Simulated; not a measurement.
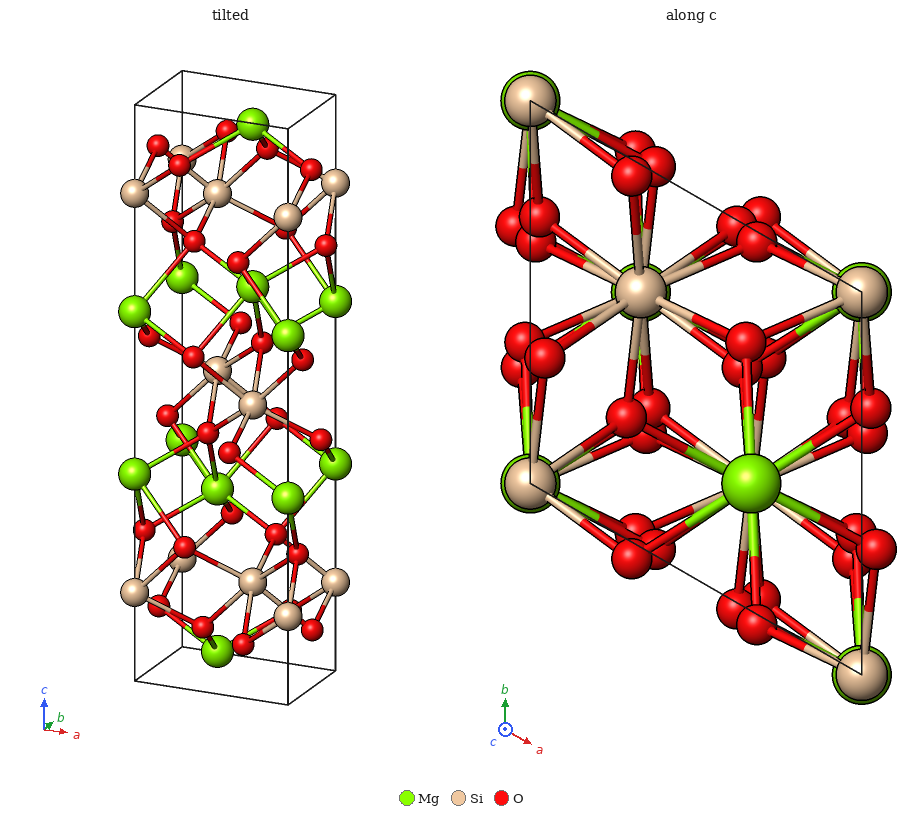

Ball-and-stick representation of a periodic structure, projected slightly off an axis and along the c axis. The wireframe shows the conventional unit cell. Cell: a = 4.89 Å, b = 4.89 Å, c = 13.62 Å, α = 90.00°, β = 90.00°, γ = 120.00°.

About the cell: it is a generated cell, made by putting these elements into a known structure type (the compound may or may not exist in this form), and it is unrelaxed. It was run through an electronic-structure code as a DFT input.

### Notes on the structure:

The structure is one of MgSiO3. Space group: R-3 (No. 148). Lattice: rhombohedral (trigonal R). In the cell are 6 Mg, 6 Si, 18 O, which makes 6 formula units. Each Mg has six O at about 2.0 to 2.2 Å. The neighbours of Si are six O in a distorted octahedral arrangement at about 1.8 to 1.9 Å. The neighbours of O are two Mg and two Si (about 2.0 to 2.2 Å to Mg, 1.8 to 1.9 Å to Si). The bonds build a three-dimensional framework.

Electronic-structure method: unnamed code, DFT, PAW plane waves, r2SCAN. Parameters: plane waves up to 500 eV, k-points about 0.29 Å⁻¹ apart, Fermi-Dirac smearing of 0.1 eV, no spin polarisation.

### Is the electronic structure metallic or gapped?

An insulator at this level, with a gap of 5.84 eV on the k-mesh.

### List the Bader charges.

Mg +1.76 e; Si +3.24 e; O -1.67 e.

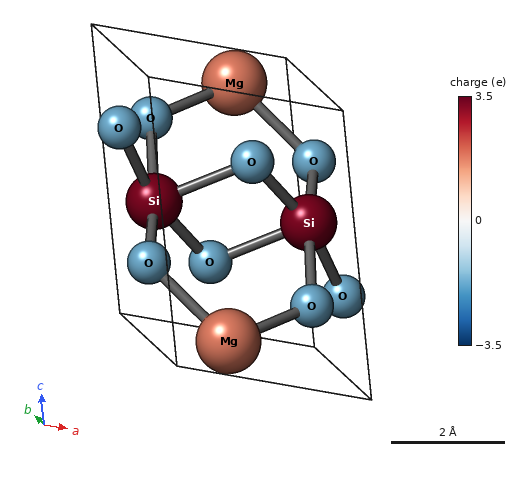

The atoms coloured by those charges. The run's cell of 10 atoms is drawn, so axes and origin can differ from the first picture.

### Is this the optimised geometry for these settings?

No. The largest force is 1.94 eV/Å, on O. The pressure is -18.6 GPa, so the cell would contract.

Run time: the run behind this (10 atoms in its input) took 71 s on one thread (processor not recorded). The program was a development build.
